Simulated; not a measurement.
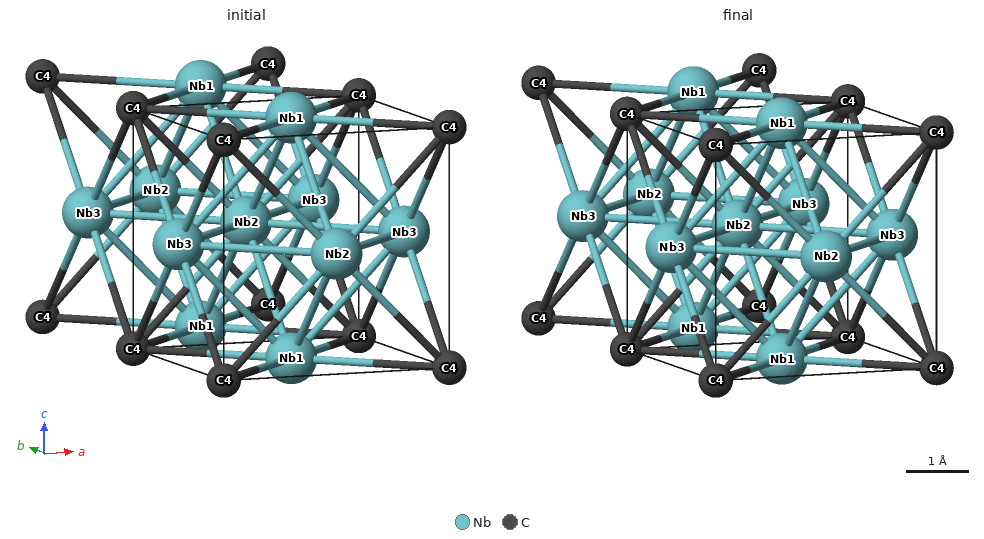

The structure of solid Nb3C (a generated structure, set up in Pm-3m) (coarse preliminary run) before (left) and after (right) a relaxation, at one scale.

Style: ball-and-stick. Shown: the cell of the calculation, repeated 1 × 2 × 1 with one cell outlined, slightly off an axis.

Level of theory: DFT PBE, scalar-relativistic, plane waves, PAW. Settings: plane-wave cutoff 420 eV; k-point mesh 4 × 4 × 4; occupations gaussian; smearing width 0.1 eV; no spin polarisation; cell and atoms relaxed; force threshold 0.04 eV/Å; at most 70 steps.

What changed between the two?

After 2 accepted moves (4 points after the start) the energy has fallen by 33.3 meV per atom. All forces vanish by symmetry, so only the cell relaxes. The pressure goes from −10.45 to 0.13 GPa. The line search rejected the trial step at point 1 of the run, counted from 0. The SCF was repeated once at an unchanged geometry on a basis and grid sized afresh for the cell, which shifted the energy by 0.5 meV per atom at most. No atom moves by more than 0.005 Å relative to the cell. The drawn cell changes as follows: a = b = c 3.969 → 3.884 Å (−2.1 %); the volume changes by −6.2 %. Some distances before and after: Nb1–Nb2 2.806 → 2.747 Å, Nb1–C4 2.806 → 2.747 Å. The space group stays Pm-3m (No. 221).

Limits of the set-up: the k-point mesh may be coarse for a cell with partly filled bands.

Cost: a run of the PBE cell relaxation behind this (4 atoms in its input) took 6.1 s on one thread of Arm Neoverse V1, with a peak memory of 0.3 GiB. Launch command: `dft run input.yaml --threads 1 --pin off --max-ram 2560MiB --backend cpu --events-out ev --progress --plain --runs-dir out`. The host was shared with other jobs. The program was a development build.
